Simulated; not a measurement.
**Mending a single-point calculation on Co**

System: Co (Im-3m, 1 atom in the cell).
Method of the first run: DFT, PBE, all-electron LAPW.

Text and figures count atoms from 1; the logs count them from 0 in places.

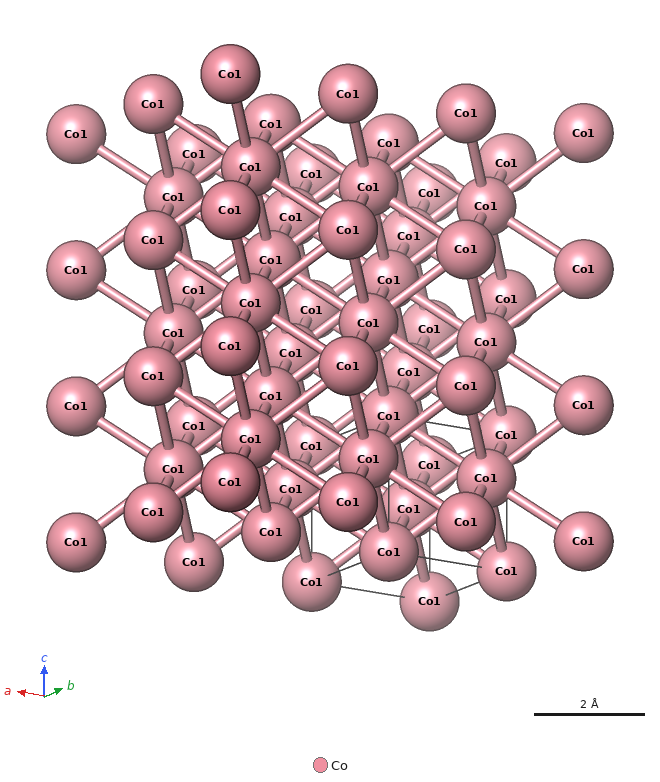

**Figure 1.** The structure as given in the input (ball-and-stick view of the cell 2 times as large as that of the calculation, set on its symmetry axes, repeated 3 × 2 × 3, seen at an oblique angle; atoms are numbered from 1 in the order of the input). Near neighbours in the crystal (not all of them lie inside the picture): Co has 8 Co at 2.22 Å.

## The input, the first run
```yaml
crystal:
  lattice:
    - [-1.2824517723, 1.2824517723, 1.2824517723]
    - [1.2824517723, -1.2824517723, 1.2824517723]
    - [1.2824517723, 1.2824517723, -1.2824517723]
  atoms:
    - { symbol: Co, position: [0.0, 0.0, 0.0] }
kpoints:
  mp_grid: { grid: [21, 21, 21] }
scf:
  max_iter: 80
hamiltonian:
  xc: pbe
  pseudopotentials: { kind: all_electron, lapw: { basis_error: 0.001 } }
output:
  forces: true
  stress: true
  eigenvalues: true
  populations: true
```

Launched with:
```bash
dft run input.yaml --threads 1 --pin off --max-ram 2048MiB --backend cpu --events-out ev --progress --plain --runs-dir out
```

Hardware: 1 thread of Arm Neoverse V1, 24 GiB of memory available, shared host.

## Output (the first run)
```
Error: YAML parse error: `scf.occupations.method` is required: fixed only where the cell keeps a band gap throughout the run, explicit beside scf.occupations.values (under evaluate: without them), else a smearing such as fermi_dirac (scf.occupations.width is optional; its entry in the input reference gives the default)
```

> What went wrong, and how is the input to be mended?

A setting was made wrong on purpose: no occupation method (`scf.occupations`). The program refused the input: “YAML parse error: `scf.occupations.method` is required: fixed only where the cell keeps a band gap throughout the run, explicit beside scf.occupations.values (under evaluate: without them), else a smearing such as fermi_dirac (scf.occupations.width is optional; its entry in the input reference gives the default)”

A run of the same system that converges differs from this input as follows (lines with − go, lines with + come):
```diff
-  max_iter: 80
+  occupations: { method: fermi_dirac, width: 0.05 }
```

## Output, shortened to warnings, some set-up lines, iterations and results (the second run)
```
Basis set: ecut = 401.01121064361786 eV, 141 PW (Γ), exchange–correlation at level 2
Symmetry: 48 space group operations
k-points: 286 of 9261
Initial density: superposition of atomic densities (chi_scale 0.1, normalization cell)
[...]
SCF iter   1: F=—  HF=-37916.732482 eV  |F-HF|=—  |Δ(HF+E_count)|=         —  Δρ=1.87e-2  dr2=1.15e-2  ethr=6.62e-5  ⟨swp⟩=3.1  Hψ=28499  notcnv=0
SCF iter   2: F=—  HF=-37916.722583 eV  |F-HF|=—  |Δ(HF+E_count)|=   9.90e-3  Δρ=1.23e-2  dr2=5.62e-3  ethr=6.62e-5  ⟨swp⟩=3.0  Hψ=12075  notcnv=0
SCF iter   3: F=—  HF=-37916.669638 eV  |F-HF|=—  |Δ(HF+E_count)|=   5.29e-2  Δρ=2.26e-3  dr2=1.05e-4  ethr=6.21e-7  ⟨swp⟩=2.0  Hψ=18681  notcnv=0
SCF iter   4: F=—  HF=-37916.669697 eV  |F-HF|=—  |Δ(HF+E_count)|=   5.98e-5  Δρ=2.09e-4  dr2=9.82e-7  ethr=6.20e-7  ⟨swp⟩=2.6  Hψ=10236  notcnv=0
SCF iter   5: F=—  HF=-37916.669698 eV  |F-HF|=—  |Δ(HF+E_count)|=   5.34e-7  Δρ=6.20e-5  dr2=7.67e-8  ethr=5.78e-9  ⟨swp⟩=2.7  Hψ=10481  notcnv=0
SCF iter   6: F=-37916.669698 eV  HF=-37916.669698 eV  |F-HF|=1.16e-10  |Δ(HF+E_count)|=   1.31e-7  Δρ=2.40e-6  dr2=1.15e-10  ethr=4.51e-10  ⟨swp⟩=2.0  Hψ=10006  notcnv=0
SCF 1 converged in 6 iterations: F = -37916.669698 eV  dr2 = 1.15e-10
SCF converged after 6 iterations
Free energy (F): -37916.669698 eV
Harris-Foulkes:  -37916.669698 eV  (|F-HF|=1.16e-10)
Internal energy: -37916.643386 eV  (E = F + TS)
E sigma→0 (E₀):  -37916.656542 eV
Entropy (-TS):   -0.026312 eV (-26.312 meV/atom)
Fermi energy:    25.611764 eV
--- Per-component energies (eV) ---
  E_band       = -132.757943
  E_kinetic    = 38494.643074
  E_xc         = -1627.282766
  E_electrostatic = -74784.003694  (all electrons and nuclei)
  E_smearing   = -0.026312  (= −TS)
  E_closure    = 0.000000  (closes the sum)
  E_atoms      = -37909.289263  (free atoms, spherical and without spin; not in F)
  Σ components = -37916.669698   (vs F -37916.669698, Δ=0.00e0)
  Basis errors (estimates in eV, not in F): energy 2.7e-4 per atom: plane waves 2.4e-4 (1.2e-4 summed), levels above the bands 1.3e-169, relativity 9.9e-9, radial functions 2.8e-5, core shells 3.2e-8; eigenvalues (radial functions only) 1.2e-6; not estimated: angular momenta, meshes, grids; target …
--- Forces (eV/Å), atoms counted from 1 ---
  atom   1  Co     0.00000000    -0.00000000     0.00000000
  max |Σ_I F_I| component: 6.74e-31 eV/Å
--- Stress (GPa, compression-positive) ---
       89.967624      -0.000000       0.000000
       -0.000000      89.967624       0.000000
        0.000000       0.000000      89.967624
  P = ⅓ Tr σ = 89.9676 GPa (899.676 kbar)
--- Löwdin populations: 1 site ---
  site symbol       q [e]
     0     Co     26.8056
  spilling = 0.007199 (of n_electrons = 27.000000)
```

## The two runs side by side

| quantity | the first run | the second run |
| --- | --- | --- |
| outcome | refused | converged |
| free energy per atom (eV) | – | −37916.6697 |
| pressure (GPa) | – | 89.97 |
| volume per atom (Å³) | – | 8.44 |
| largest force (eV/Å) | – | 0.000 |
| SCF iterations | – | 6 |
| irreducible k-points | – | 286 |
| plane waves at Γ | – | 141 |

Notes on the second run: The run has no spin polarisation, so a magnetic state may lie lower. The cell is under a pressure of 90 GPa at this level, so it is not at its equilibrium volume.
